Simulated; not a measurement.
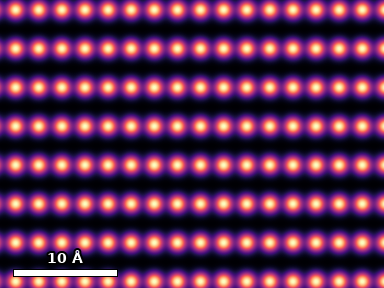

HAADF-like image of a crystal. Simulation: incoherent imaging, intensity Z^1.8 per atom, probe width 1.30 Å, thin sample. The probe carries 25 % of its weight in a tail 2.5 times as wide. The display is stretched by a gamma of 0.8; percentages refer to the linear signal.

> Measure the repeat of the pattern.

The pattern repeats on a rectangular net of 2.3 × 3.8 Å.

> What is the plane group of the image?

p2mm: mirror lines in two perpendicular directions, with twofold points where they cross.

> How many columns does the smallest repeating cell hold, and how many levels of brightness?

1 column in the primitive cell of 8.6 Å², all of one brightness.

The crystal is Ba (P6_3/mmc, No. 194) seen along [210]. Atomic positions: coordinates from a relaxation at fixed volume with DFT HSE06, scalar-relativistic, plane waves, PAW; the starting structure was generated, so it need not be a known form of this composition.

Run time: the HSE06 fixed-volume relaxation behind this (2 atoms in its input) took 46 s of wall time on 4 threads (processor not recorded). The program was a development build.
